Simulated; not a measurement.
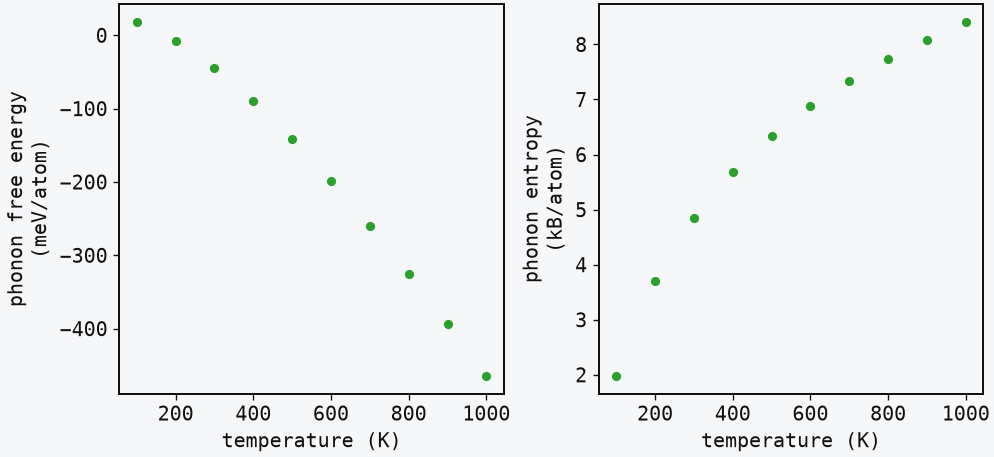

How it was computed, with an electronic-structure code: plane-wave density functional theory, PAW datasets, Gaussian smearing 0.15 eV: harmonic lattice thermodynamics at fixed volume from displacements in the supercell given; kB is Boltzmann's constant. Level: PBEsol, collinear spin. The state reached is ferromagnetic.

- PAW set: soft_2
- wave cutoff: 420 eV
- k mesh of unit cell: 10×10×8
- supercell: (2, 2, 2)

Structure:
```cif
data_structure
_symmetry_space_group_name_H-M 'P 1'
_symmetry_Int_Tables_number 1
_cell_length_a 4.1855
_cell_length_b 4.1855
_cell_length_c 4.0755
_cell_angle_alpha 90.000
_cell_angle_beta 90.000
_cell_angle_gamma 120.000
_cell_volume 61.83
loop_
_atom_site_label
_atom_site_type_symbol
_atom_site_fract_x
_atom_site_fract_y
_atom_site_fract_z
_atom_site_occupancy
Gd1 Gd 0.00000 0.00000 0.00000 1
Ga1 Ga 0.33333 0.66667 0.50000 1
Ga2 Ga 0.66667 0.33333 0.50000 1
```

Caption: Phonon free energy and phonon entropy against temperature for GdGa₂, space group P6/mmm (No. 191) (cell built by us, not taken from a database).

The phonon free energy falls from 18 meV/atom at temperature 100 K to −465 meV/atom at 1000 K. The phonon entropy rises from 1.977 kB/atom at temperature 100 K to 8.404 kB/atom at 1000 K. The zero point phonon energy is 24.8 meV/atom.

Caveats: a metal or a gap under 0.1 eV, low and unstable modes depend on mesh and smearing.

The PBEsol phonon run behind this took 19 min (wall time) on 4 threads of Arm Neoverse V2, with a peak memory of 7.2 GiB. Launch command: `dft run input.yaml --threads 4 --pin off --max-ram 8192MiB --backend cpu --events-out ev --progress --plain --runs-dir out`. The host was shared, and the program was a development build.
